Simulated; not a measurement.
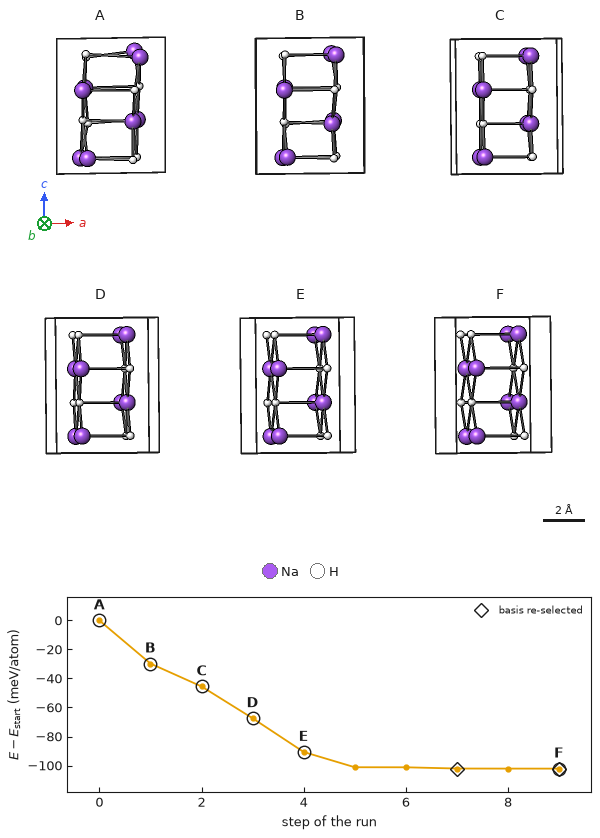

Frames of a relaxation of solid NaH (built on the TlCl-63 type type), marked on the history of the run. Style: ball-and-stick. Shown: the cell of the calculation, reduced to other axes, along the b axis. Lengths and directions refer to the drawn axes.

Case: shaken.

All numbers below come from DFT, PBEsol, plane waves, PAW.

Input file:
```yaml
crystal:
  lattice:
    - [3.3305883081, -10.8700576948, 0.0760205523]
    - [1.5970626108, 5.4149435622, -0.0491017033]
    - [-0.0232107269, -0.0536626357, 6.7392156296]
  atoms:
    - { symbol: Na, position: [0.1791076266, 0.5972398442, 0.3843546164] }
    - { symbol: Na, position: [0.3047247409, 0.3756809912, 0.1455723401] }
    - { symbol: H, position: [0.4366974533, 0.1414086159, 0.1162337108] }
    - { symbol: H, position: [0.0608375742, 0.839764983, 0.3872248162] }
    - { symbol: Na, position: [0.1812809354, 0.6473388227, 0.8892061183] }
    - { symbol: Na, position: [0.3110182702, 0.3233385427, 0.6191269678] }
    - { symbol: H, position: [0.4362521785, 0.1124184543, 0.6036562717] }
    - { symbol: H, position: [0.067529083, 0.8372767635, 0.9052191366] }
    - { symbol: Na, position: [0.6675622974, 0.5944263073, 0.3659733753] }
    - { symbol: Na, position: [0.8368525552, 0.3898990098, 0.09961367] }
    - { symbol: H, position: [0.9190325479, 0.1087373355, 0.1399166028] }
    - { symbol: H, position: [0.5908652358, 0.9419362956, 0.3595528716] }
    - { symbol: Na, position: [0.6871089498, 0.5936575444, 0.8843110463] }
    - { symbol: Na, position: [0.8043897174, 0.3501840737, 0.6058624896] }
    - { symbol: H, position: [0.9440208017, 0.1759862155, 0.6274263701] }
    - { symbol: H, position: [0.5718716735, 0.8806100405, 0.8839014158] }
kpoints:
  mp_grid: { grid: [4, 6, 4] }
hamiltonian:
  xc: pbesol
scf:
  occupations: { method: fermi_dirac, width: 0.05 }
relax:
  f_tol: 0.01
  cell: {}
  max_steps: 120
output:
  write_density: true
  write_potential: true
  elf: true
  volumetric_format: npy
```

### Describe the path.

The energy falls by 102 meV per atom in 7 accepted moves (9 points after the start). Largest force component: 0.64 eV/Å at the start, 0.00011 eV/Å at the end. Pressure: −0.24 GPa at the start and 0.01 GPa at the end. The SCF was repeated twice at an unchanged geometry on a basis and grid sized afresh for the cell, which shifted the energy by 0.9 meV per atom at most. H15 moves most relative to the cell: 0.51 Å along [−1 −2 0]. Largest moves by element: H 0.51 Å, Na 0.50 Å. The drawn cell changes as follows: a 5.646 → 4.792 Å (−15.1 %), b 6.525 → 6.774 Å (+3.8 %), c 6.739 → 6.777 Å (+0.6 %), α 89.6° → 90.0°, β 89.0° → 90.0°, γ 73.9° → 90.0°; the volume changes by −7.8 %. Some distances before and after: Na5–H8 3.570 → 2.396 Å, Na14–H15 3.451 → 2.396 Å, Na6–H7 3.364 → 2.396 Å, Na10–H11 3.326 → 2.396 Å. New near contacts form: Na10–H11 (3.33 → 2.40 Å), Na13–H16 (3.02 → 2.40 Å), Na14–H15 (3.45 → 2.40 Å), Na1–H4 (3.24 → 2.40 Å). Among the angles between lasting bonds that change: Na2–H12–Na14 167.0° → 180.0°, H4–Na10–H16 167.2° → 180.0°, H4–Na10–H12 78.4° → 90.0°. The space group (tolerance 0.01 Å) goes from P1 (No. 1) to Fm-3m (No. 225). Energy changes below include the shifts from bases selected anew. From step 0 to 1: Na2 moves most (0.20 Å), volume −2.0 %, energy −29.7 meV per atom. From step 1 to 2: Na14 moves most (0.20 Å), volume −1.1 %, energy −15.8 meV per atom. From step 2 to 3: Na and H atoms move most (0.12 Å), volume −2.4 %, energy −21.9 meV per atom. From step 3 to 4: Na and H atoms move most (0.10 Å), volume −2.2 %, energy −23.2 meV per atom. From step 4 to 9: Na10 moves most (0.09 Å), volume −0.3 %, energy −11.5 meV per atom.

| step | E − E(0), meV/atom | largest force component, eV/Å | pressure, GPa | volume, Å³/atom | note |
| --- | --- | --- | --- | --- | --- |
| 0 | 0.00 | 0.6441 | -0.24 | 14.907 |  |
| 1 | -29.71 | 0.1867 | 0.02 | 14.612 |  |
| 2 | -45.49 | 0.0774 | 0.14 | 14.456 |  |
| 3 | -67.42 | 0.1109 | 0.11 | 14.107 |  |
| 4 | -90.66 | 0.0918 | 0.11 | 13.793 |  |
| 5 | -101.18 | 0.0097 | -0.03 | 13.721 |  |
| 6 | -101.22 | 0.0008 | -0.01 | 13.708 |  |
| 7 | -102.07 | 0.0008 | 0.08 | 13.708 | same geometry, new basis |
| 8 | -102.12 | 0.0001 | 0.00 | 13.750 |  |
| 9 | -102.14 | 0.0001 | 0.01 | 13.750 | same geometry, new basis |

The PBEsol relaxation behind this (16 atoms in its input) took 46 s of wall time on one NVIDIA H100 GPU, with 2 threads of AMD EPYC 7R13 (Zen 3). The host was shared, and the program was a development build.
